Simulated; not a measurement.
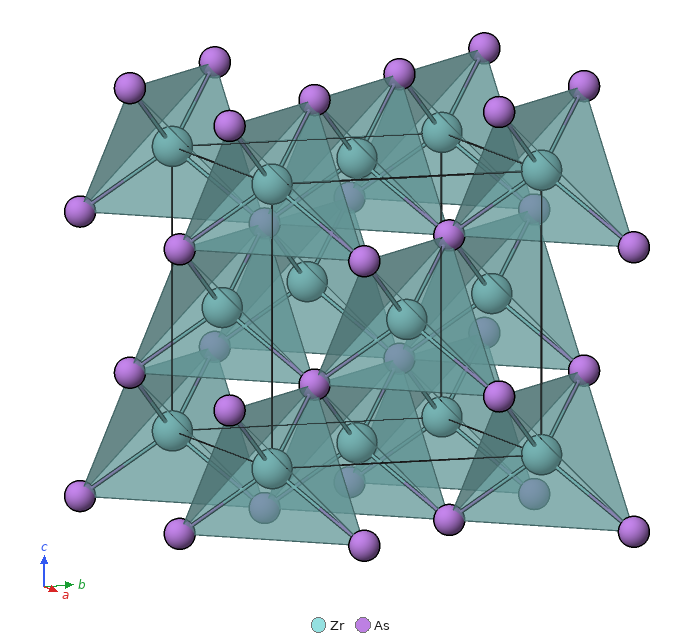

A polyhedral picture of a crystal structure, seen slightly off an axis. Lines trace the edges of the conventional unit cell. A few atoms beyond the faces are included.

ZrAs, zinc blende (sphalerite type), space group F-43m (No. 216), a = 6.058 Å, b = 6.058 Å, c = 6.058 Å, α = 90.00°, β = 90.00°, γ = 90.00°. The cell started as a structure type filled with these elements by a generator (whether the compound takes this form wasn't checked). Earlier steps of the study may have refined or changed the cell and positions. The program was used for an electronic-structure calculation on it.

This one geometry was computed with an electronic-structure code (DFT, plane waves, PAW) at five levels of theory: LDA, PBE, PBEsol, PBE with spin-orbit coupling and r2SCAN.

> Which level gives the highest pressure at this volume, and what does that say about its equilibrium volume?

Highest: PBE (0.0 GPa) and PBE with spin-orbit coupling (0.0 GPa), which points to the largest equilibrium volume. Lowest, with the smallest volume: LDA (-4.5 GPa). Levels within 0.5 GPa of each other can't be told apart.

> How does the band gap change with the level of theory?

All levels give a metal.

> Collect the results in a table.

| level | cutoff (eV) | k-mesh of the run's cell | gap (eV) | pressure (GPa) |
| --- | --- | --- | --- | --- |
| LDA | 420 | 10×10×10 | metal | -4.5 |
| PBE | 420 | 10×10×10 | metal | 0.0 |
| PBEsol | 420 | 10×10×10 | metal | -2.7 |
| PBE with spin-orbit coupling | 420 | 10×10×10 | metal | 0.0 |
| r2SCAN | 500 | 10×10×10 | metal | -0.8 |

Gaps are taken on the k-mesh or band path of each run.

Wall-clock times with 2 atoms in the input: LDA single point, 2.2 s; PBEsol single point, 2.3 s; r2SCAN single point, 7.2 s; PBE single point with spin-orbit coupling, 14 s; PBE single point, 18 s. They ran on 2 threads of Arm Neoverse V2. Launch command: `dft run input.yaml --threads 2 --pin off --max-ram 2662MiB --backend cpu --events-out ev --progress --plain --runs-dir out`. Each time covers all that its run computed. The hosts were shared with other jobs. The program was a development build.
